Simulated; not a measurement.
# Field-gradient calculation, with input and output: GaP

System: GaP (F-43m, 2 atoms in the cell).
Method: DFT, PBE, PAW with the program's default frozen-core files, scalar-relativistic, no spin polarisation.

Its volume is 0.94 times that of the source entry. It belongs to a series of runs on one base structure; here: volume scaled by 0.9405, PAW files.

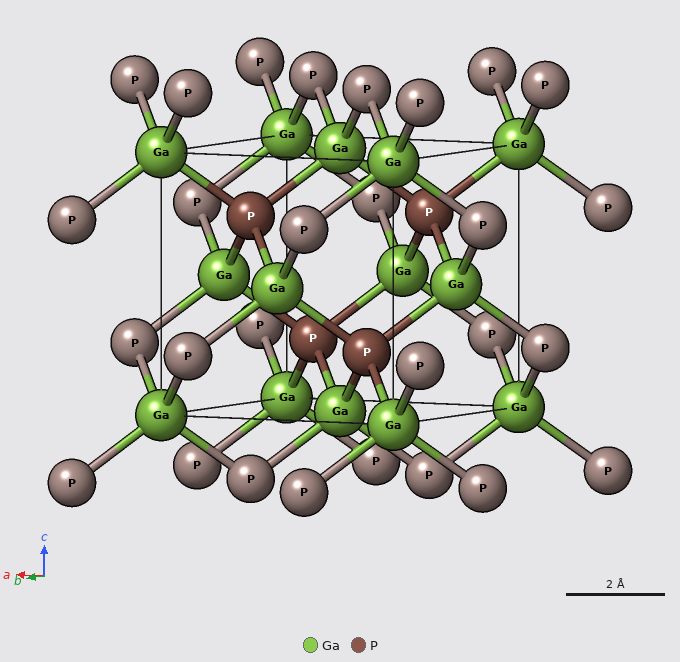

**Figure 1.** The input geometry (ball-and-stick view of the cell 4 times as large as that of the calculation, set on its symmetry axes, seen at an oblique angle; neighbours outside the cell are drawn fainter).

Summary:

- outcome: converged
- space group (tolerance 0.01 Å): F-43m (216)
- electrons treated: 18
- free energy: −4539.5201 eV
- Fermi energy: 8.247 eV
- gap on the k-point mesh: 1.56 eV
- pressure: 5.42 GPa
- field gradient V_zz (10²¹ V/m²): zero at all sites
- largest force (length of the vector): under 0.001 eV/Å
- hardware: 1 thread of an x86-64 CPU, shared host
- wall time: 6 s
- peak memory: 0.45 GiB

The cell is under a pressure of 5.4 GPa at this level, so it is not at its volume of zero pressure.

The input:
```yaml
crystal:
  lattice:
    - [0.0, 2.6972876639, 2.6972876639]
    - [2.6972876639, 0.0, 2.6972876639]
    - [2.6972876639, 2.6972876639, 0.0]
  atoms:
    - { symbol: Ga, position: [0.0, 0.0, 0.0] }
    - { symbol: P, position: [0.25, 0.25, 0.25] }
kpoints:
  mp_grid: { grid: [13, 13, 13] }
scf:
  occupations: { method: fermi_dirac, width: 0.03 }
hamiltonian:
  xc: pbe
  pseudopotentials: { kind: paw }
output:
  forces: true
  stress: true
  eigenvalues: true
  efg: { contact_densities: true }
  write_density: true
  write_potential: true
  elf: true
  volumetric_format: npy
```

Launched with:
```bash
dft run input.yaml --threads 1 --pin off --max-ram 2048MiB --backend cpu --events-out ev --progress --plain --runs-dir out
```

Output:
```
Engine: dft, x86_64-unknown-linux-gnu
Pseudopotentials: kind: paw
Pseudopotential: Ga, paw, valence charge 13, recommended cutoff 420 eV (normal), Ga.paw
Pseudopotential: P, paw, valence charge 5, recommended cutoff 420 eV (normal), P.paw
Functional definition: PBE
  parameter kappa = 0.804
  parameter beta = 0.06672455060314922
  exchange = pbe_x(kappa = kappa, mu = beta*pi^2/3)
  correlation = pbe_c(beta = beta)
Crystal: 2 atoms, lattice volume = 39.247 Å³
Basis set: ecut = 420 eV, 749 PW (Γ), exchange–correlation on 54×54×54 points (8 copies of the dense FFT grid, shifted against one another)
Bands: 13, of which v1, the nominal top of the filled ones, is band 9 counted from 1 (8 counted from 0)
Symmetry: 24 space group operations
Space group: F-43m (ITA 216), of the structure as read, at distance tolerance 3.4e-5 Å
k-points: 84 of 2197 (time reversal used)
Non-local potential: Ga, projectors of the file, l = 0: 2, l = 1: 2, l = 2: 3, l = 3: 1
Non-local potential: P, projectors of the file, l = 0: 2, l = 1: 2, l = 2: 2
PAW form: soft (Blöchl's): semilocal exchange-correlation on the pseudo side does not see the compensation charge
PAW one-centre angular grid: Ga, 590 points (default); XC on 64 Gauss nodes
PAW one-centre angular grid: P, 110 points (default); XC on 64 Gauss nodes
Initial density: superposition of atomic densities (neutral atoms: chi_scale 0, normalization atom), corrected by the library's trained network
Initial wavefunctions: pseudopotential atomic-orbital guess
Functional: x = pbe(κ = 0.804, μ = 0.2195149727645171), c = pbe(β = 0.06672455060314922)
SCF iter   1: F=—  HF=-4539.521282 eV  |F-HF|=—  |Δ(HF+E_count)|=         —  Δρ=1.60e-3  dr2=1.36e-3  ethr=1.77e-3  ⟨swp⟩=6.3  Hψ=7411  notcnv=0
preconditioner: auto → none  [insulator: Δε(μ)=1.544 eV  Ē_g=15.647 eV  σ=0.030 eV  W_gap=1.00  n_scr=14 (ndim 8)  ℏωp=25.1 eV  f_vac=0.010  D(μ)=0.00/eV (n_scr^D=0)  ε∞_Penn≈3.6]
SCF iter   2: F=—  HF=-4539.520272 eV  |F-HF|=—  |Δ(HF+E_count)|=   1.01e-3  Δρ=1.43e-3  dr2=5.07e-4  ethr=7.57e-6  ⟨swp⟩=2.4  Hψ=2869  notcnv=0
SCF iter   3: F=—  HF=-4539.520044 eV  |F-HF|=—  |Δ(HF+E_count)|=   2.28e-4  Δρ=5.02e-4  dr2=6.30e-5  ethr=2.82e-6  ⟨swp⟩=2.2  Hψ=1795  notcnv=0
SCF iter   4: F=—  HF=-4539.520080 eV  |F-HF|=—  |Δ(HF+E_count)|=   3.64e-5  Δρ=1.30e-4  dr2=4.41e-6  ethr=3.50e-7  ⟨swp⟩=2.0  Hψ=1848  notcnv=0
SCF iter   5: F=—  HF=-4539.520080 eV  |F-HF|=—  |Δ(HF+E_count)|=   5.15e-7  Δρ=2.86e-5  dr2=3.57e-7  ethr=2.45e-8  ⟨swp⟩=2.0  Hψ=1847  notcnv=0
SCF iter   6: F=-4539.520080 eV  HF=-4539.520080 eV  |F-HF|=8.17e-9  |Δ(HF+E_count)|=   4.45e-7  Δρ=1.39e-5  dr2=4.13e-8  ethr=5.56e-10  ⟨swp⟩=11.0  Hψ=8324  notcnv=0
SCF 1 converged in 6 iterations: F = -4539.520080 eV  dr2 = 4.13e-8
  greatest PAW one-centre occupation: 0.994 electrons in one spin orbital (limit 2), on the Ga atom at site 0 (counted from 0), in its partial waves of l = 2
```

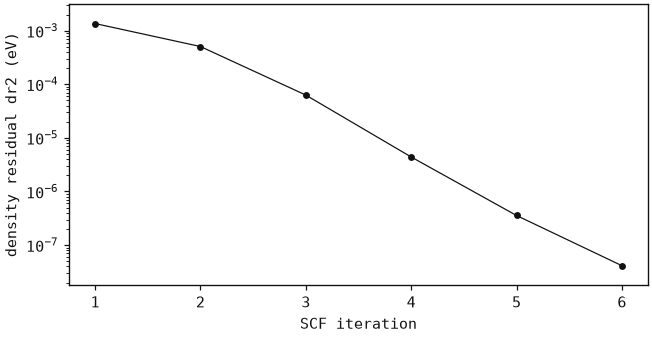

**Figure 2.** Convergence of the self-consistent field: density residual dr2 against the SCF iteration. The residual falls at every step.

```
SCF converged after 6 iterations
Free energy (F): -4539.520080 eV
Harris-Foulkes:  -4539.520080 eV  (|F-HF|=8.17e-9)
Internal energy: -4539.520080 eV  (E = F + TS)
E sigma→0 (E₀):  -4539.520080 eV
Fermi energy:    8.247394 eV
--- Per-component energies (eV) ---
  E_band       = -52.452330
  E_kinetic    = 187.301153
  E_local      = -2179.584419  (includes V_loc(G=0)·N_el)
  E_nonlocal   = 458.817394
  E_hartree    = 1009.602753
  E_xc         = -131.299165
  E_vxc        = -119.713332  (∫ρ·V_xc dr)
  E_paw        = -2558.104760  (= ΣΔE_a)
  E_vpaw       = -418.468225  (= ΣTr[D̂ρ^β])
  E_aug_tail   = -0.000119  (compensation charges beyond the density's cutoff)
  E_ewald      = -1326.252917
  E_smearing   = -0.000000  (= −TS)
  E_closure    = -0.000000  (closes the sum)
  Σ components = -4539.520080   (vs F -4539.520080, Δ=0.00e0)
--- Forces (eV/Å), atoms counted from 1 ---
  atom   1  Ga     0.00000000    -0.00000000     0.00000000
  atom   2  P     -0.00000000     0.00000000    -0.00000000
  max |Σ_I F_I| component: 1.67e-16 eV/Å
--- Stress (GPa, compression-positive) ---
        5.416722       0.000000      -0.000000
        0.000000       5.416722       0.000000
        0.000000       0.000000       5.416722
  P = ⅓ Tr σ = 5.4167 GPa (54.167 kbar)
--- PAW observables at the nuclei: V_zz in 10²¹ V/m², potentials from the cell's mean, atoms counted from 1 ---
  atom   1  Ga V_zz =    +0.000000   η = 0.0000   by run symmetry: forbidden
            electrostatic potential = -4130.669527 V   contact ρ = 187414.696582 e/Å³
  atom   2  P  V_zz =    -0.000000   η = 0.0000   by run symmetry: forbidden
            electrostatic potential = -1495.058297 V   contact ρ = 16018.850215 e/Å³
--- Band table (eV; the first three rows and the last of 84) ---
  k-point 0: bands = ["-7.1026", "-7.1026", "-7.1026", "-6.9930", "-6.9930", "-5.2471", "7.4823", "7.4823", "7.4823", "9.5686", "11.3581", "11.3581", "11.3581"]
  k-point 1: bands = ["-7.1092", "-7.1005", "-7.1005", "-6.9931", "-6.9931", "-5.1664", "6.6953", "7.3825", "7.3825", "9.9816", "11.5103", "11.5103", "11.5475"]
  k-point 2: bands = ["-7.1263", "-7.0950", "-7.0950", "-6.9930", "-6.9930", "-4.9293", "5.3101", "7.1402", "7.1402", "10.0648", "11.8639", "11.8639", "12.4299"]
  k-point 83: bands = ["-7.2132", "-7.0598", "-7.0374", "-7.0101", "-6.9832", "-2.0883", "0.8398", "3.6426", "4.1369", "11.9957", "12.3889", "13.2722", "14.4219"]
```

File rho_z.tsv:
```
# z_ang	rho[e/angstrom^3]
# format = dft-planar-average/11
# lattice	0.000000000	2.697287664	2.697287664
# lattice	2.697287664	0.000000000	2.697287664
# lattice	2.697287664	2.697287664	0.000000000
# sites	2
# site	31	0.000000000	0.000000000	0.000000000
# site	15	1.348643832	1.348643832	1.348643832
0.000000	1.535938e0
0.141279	1.406755e0
0.282559	1.072307e0
0.423838	7.486152e-1
0.565117	5.403521e-1
0.706396	4.290350e-1
0.847676	3.661751e-1
0.988955	3.230559e-1
1.130234	2.906241e-1
1.271514	2.662747e-1
1.412793	2.469316e-1
1.554072	2.283288e-1
1.695351	2.072476e-1
1.836631	1.839090e-1
1.977910	1.608065e-1
2.119189	1.409050e-1
2.260469	1.261960e-1
2.401748	1.173611e-1
2.543027	1.151138e-1
2.684306	1.206383e-1
2.825586	1.364544e-1
2.966865	1.677453e-1
3.108144	2.277058e-1
3.249424	3.491317e-1
3.390703	5.835241e-1
3.531982	9.501554e-1
3.673262	1.341673e0
```

File v_z.tsv:
```
# z_ang	v_es[eV]	v_tot[eV]
# format = dft-planar-average/11
# xc	pbe
# density_cutoff_ev	1680
# datasets	Ga=:simpson_from_first_knot:soft	P=:simpson_from_first_knot:soft
# lattice	0.000000000	2.697287664	2.697287664
# lattice	2.697287664	0.000000000	2.697287664
# lattice	2.697287664	2.697287664	0.000000000
# sites	2
# site	31	0.000000000	0.000000000	0.000000000
# site	15	1.348643832	1.348643832	1.348643832
0.000000	1.465412e0	-1.003652e1
0.141279	3.084031e-1	-1.148284e1
0.282559	-9.895759e-1	-1.293888e1
0.423838	-2.203501e0	-1.419863e1
0.565117	-3.079961e0	-1.502407e1
0.706396	-3.432967e0	-1.522652e1
0.847676	-3.183195e0	-1.472693e1
0.988955	-2.380358e0	-1.357945e1
1.130234	-1.169563e0	-1.192622e1
1.271514	3.156689e-1	-9.925657e0
1.412793	2.051872e0	-7.662928e0
1.554072	3.976648e0	-5.242381e0
1.695351	5.880746e0	-2.868137e0
1.836631	7.507006e0	-7.853807e-1
1.977910	8.673886e0	8.027993e-1
2.119189	9.367217e0	1.847985e0
2.260469	9.695725e0	2.434902e0
2.401748	9.728462e0	2.603495e0
2.543027	9.472030e0	2.352741e0
2.684306	8.885117e0	1.663681e0
2.825586	7.973529e0	5.177428e-1
2.966865	6.896248e0	-9.878716e-1
3.108144	5.829583e0	-2.667275e0
3.249424	4.862481e0	-4.339151e0
3.390703	3.994897e0	-5.906902e0
3.531982	3.193801e0	-7.344596e0
3.673262	2.395971e0	-8.683488e0
```

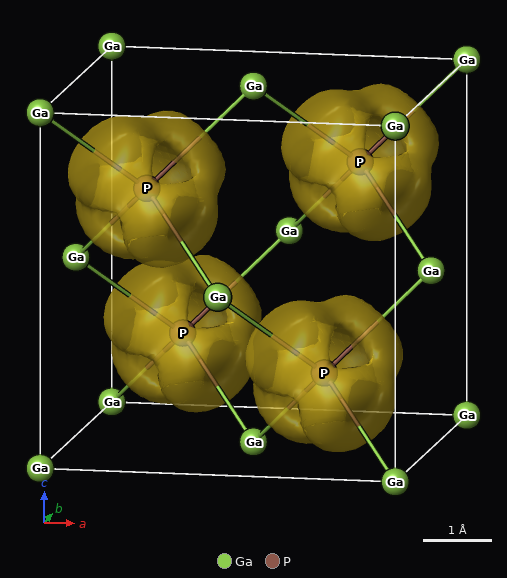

**Figure 3.** Isosurface of the ELF at 0.75 (yellow), seen slightly off an axis. Only the valence region is drawn (cores and ρ < 0.01 e/Å³ removed). Sticks mark near contacts. The outline is the cell set on symmetry axes. Along the contacts the grid gives the following. Ga–P (2.34 Å): the ELF is about 0.75 at the midpoint. The plotted fields are those of the smooth pseudo-waves, so they aren't physical inside the PAW spheres.

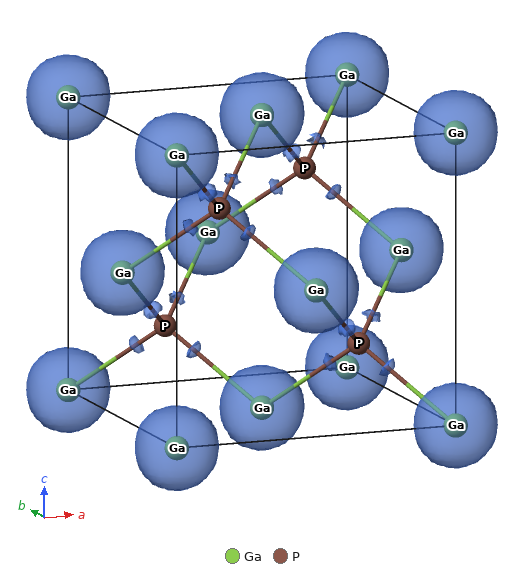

**Figure 4.** Isosurface of the valence pseudo-density at 0.8 e/Å³ (blue), seen slightly off an axis. Sticks mark near contacts. The outline is the cell set on symmetry axes. At this value the density breaks into separate islands; it holds about 50 % of the electrons treated as valence (semicore included). It is pinched off along the Ga–P (2.34 Å) contacts. On the grid the lowest density along these lines, outside the cores, is 0.55 e/Å³ (Ga–P, 2.34 Å).

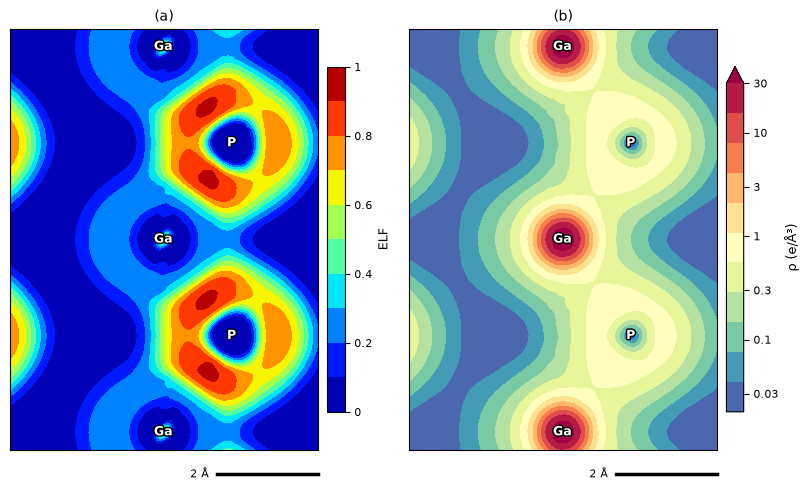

**Figure 5.** (a) ELF; (b) valence electron density on the (110) plane of the conventional cell. The plane passes through Ga and P nuclei. Ga–P (2.34 Å): ρ is about 0.57 e/Å³ halfway; the ELF is about 0.75 at the midpoint. Away from the nuclei the density in this plane falls to 0.02 e/Å³ at its lowest. The strong features right at Ga lie inside the PAW spheres (semicore, d or f shells) and say nothing about bonding.
